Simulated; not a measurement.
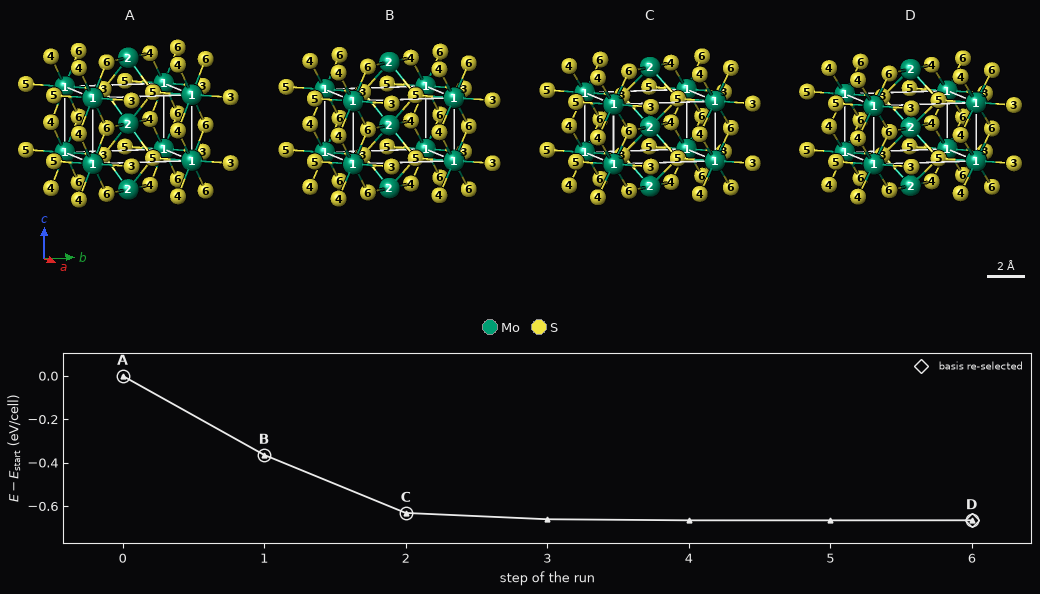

Frames of a relaxation of solid MoS2 (built on the rutile_136 type), marked on the history of the run. The picture is a ball-and-stick view of the cell of the calculation, seen slightly off an axis.

Case: rutile type (P4_2/mnm, No. 136).

Computed with an electronic-structure code, DFT PBE, scalar-relativistic, plane waves, PAW. Set-up: plane-wave cutoff 420 eV; k-point mesh 8 × 8 × 10; occupations gaussian; smearing width 0.1 eV; collinear spin; cell and atoms relaxed; force threshold 0.01 eV/Å; at most 80 steps.

What happens along the run?

The largest moves relative to the cell, 0.16 Å, are those of S3, S4, S5 and S6. S5 goes along [1 1 0]. Mo stays in place. The drawn cell changes as follows: a = b 5.671 → 5.870 Å (+3.5 %), c 3.653 → 3.236 Å (−11.4 %); the volume changes by −5.1 %. Some distances before and after: Mo1–S3 2.454 → 2.384 Å. Among the angles between lasting bonds that change: S4–Mo1–S4 99.1° → 84.9°, S4–Mo1–S6 80.9° → 95.1°, Mo2–S3–Mo2 99.1° → 84.9°. The space group stays P4_2/mnm (No. 136). Over 5 accepted moves (6 points after the start) the energy falls by 0.665 eV per cell of the calculation. The largest force component goes from 0.3 to 0.00064 eV/Å. The pressure goes from −0.60 to 0.01 GPa. The SCF was repeated once at an unchanged geometry on a basis and grid sized afresh for the cell, which shifted the energy by 0.3 meV per cell of the calculation at most. The program noted that the starting moments weren't kept. Cost: 6.7 min on 1 thread of Arm Neoverse V1, with other jobs on the host, peak memory 0.74 GiB. Energy changes below include the shifts from bases selected anew. From step 0 to 1: S atoms move most (0.07 Å), volume −0.9 %, energy −0.364 eV per cell of the calculation. From step 1 to 2: S atoms move most (0.08 Å), volume −3.4 %, energy −0.267 eV per cell of the calculation. From step 2 to 6: volume −0.9 %, energy −33.9 meV per cell of the calculation.

```json
{"step": "0", "E − E(0), meV/atom": "0.00", "largest force component, eV/Å": "0.2960", "pressure, GPa": "-0.60", "volume, Å³/atom": "19.582", "note": ""}
{"step": "1", "E − E(0), meV/atom": "-60.65", "largest force component, eV/Å": "0.3078", "pressure, GPa": "-2.93", "volume, Å³/atom": "19.409", "note": ""}
{"step": "2", "E − E(0), meV/atom": "-105.21", "largest force component, eV/Å": "0.1507", "pressure, GPa": "-0.96", "volume, Å³/atom": "18.757", "note": ""}
{"step": "3", "E − E(0), meV/atom": "-110.06", "largest force component, eV/Å": "0.0512", "pressure, GPa": "0.84", "volume, Å³/atom": "18.461", "note": ""}
{"step": "4", "E − E(0), meV/atom": "-110.89", "largest force component, eV/Å": "0.0077", "pressure, GPa": "-0.15", "volume, Å³/atom": "18.607", "note": ""}
{"step": "5", "E − E(0), meV/atom": "-110.90", "largest force component, eV/Å": "0.0005", "pressure, GPa": "0.01", "volume, Å³/atom": "18.587", "note": ""}
{"step": "6", "E − E(0), meV/atom": "-110.85", "largest force component, eV/Å": "0.0006", "pressure, GPa": "0.01", "volume, Å³/atom": "18.587", "note": "same geometry, new basis"}
```
